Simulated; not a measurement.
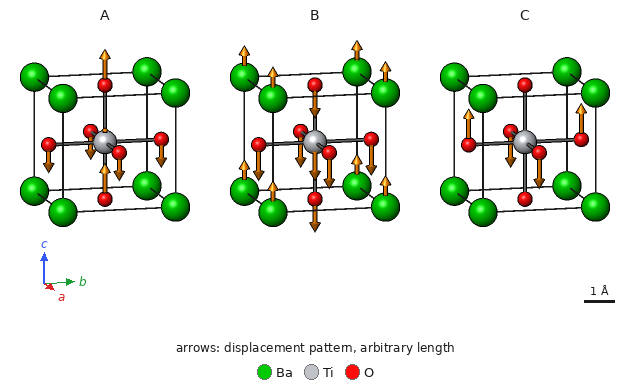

Modes of a crystal of BaTiO$_{3}$ (a generated structure) at a fixed volume, space group Pm-3m (No. 221), at the zone centre (one member of each degenerate set). The orange arrows give the relative displacements of the atoms. A ball-and-stick model of the cell of the calculation, seen slightly off an axis. Only the shorter bonds are drawn.

The calculation used DFT r2SCAN, scalar-relativistic, plane waves, PAW.

Frequencies are those without the non-analytic (LO–TO) term.

Give the symmetry species and the selection rules of each.

A is T₁u, infrared-active by symmetry (473 cm⁻¹). B is T₁u, infrared-active by symmetry (180 cm⁻¹). C is T₂u, silent by symmetry (neither infrared- nor Raman-active) (299 cm⁻¹). The crystal has a centre of inversion, so no mode is both.

Cost: the r2SCAN phonon run behind this needed 3.1 min of wall time on 2 threads of AMD EPYC 9R45 (Zen 5), with a peak memory of 4.4 GiB. The host was shared, and the program was a development build.
